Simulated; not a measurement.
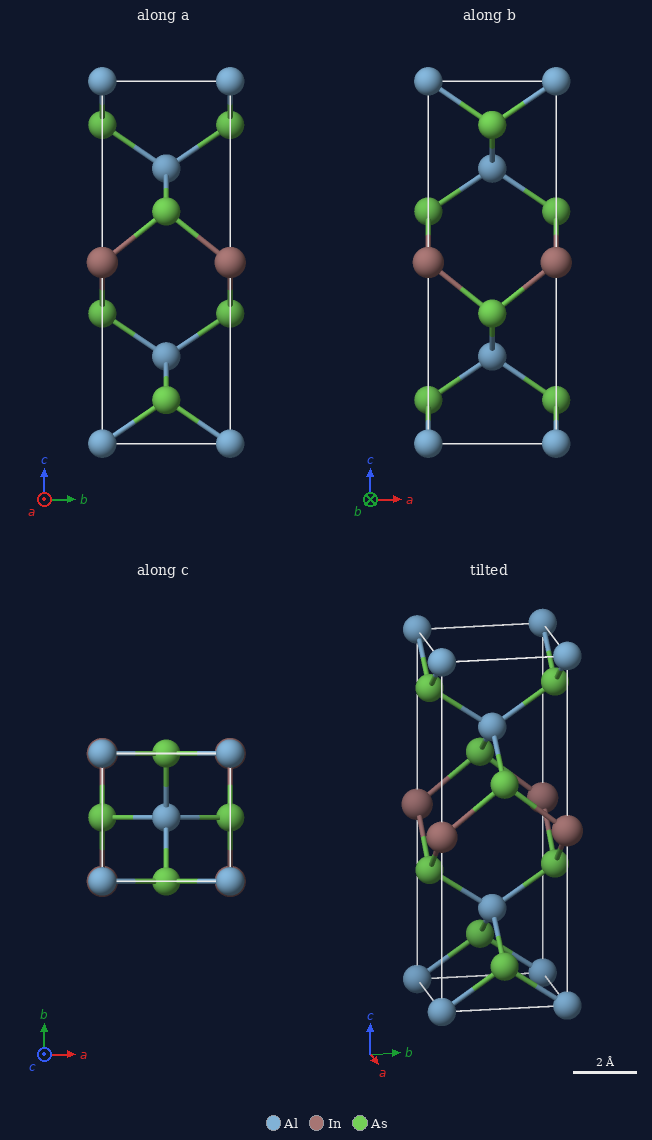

The figure gives a ball-and-stick picture of the atoms, viewed along the a axis, along the b axis, along the c axis and slightly off an axis. Atoms at the boundary of the conventional unit cell (the box) are drawn once for each face, edge or corner they touch.

Lattice parameters: a = 4.084 Å, b = 4.084 Å, c = 11.573 Å, α = 90.00°, β = 90.00°, γ = 90.00°. Put a along x and b in the xy plane.

Set out the cell and atoms as a POSCAR file, with free fractional coordinates to two decimals.

Answer.
```
Al In As
1.0
     4.084    0.000    0.000
     0.000    4.084    0.000
     0.000    0.000   11.573
Al In As
3 1 4
Direct
  0.50 0.50 0.24
  0.00 0.00 0.00
  0.50 0.50 0.76
  0.00 0.00 0.50
  0.00 0.50 0.12
  0.50 0.00 0.88
  0.00 0.50 0.64
  0.50 0.00 0.36
```

Source of the structure: a structure type filled with these elements by a generator (whether the compound takes this form wasn't checked). It was relaxed at fixed volume with the program, DFT PBE, scalar-relativistic, plane waves, PAW.

Timing: the PBE fixed-volume relaxation behind this (8 atoms in its input) took 27 s on 4 threads of Intel Xeon Platinum 8375C (Ice Lake), with a peak memory of 0.76 GiB. The host was shared with other jobs. The program was a development build.
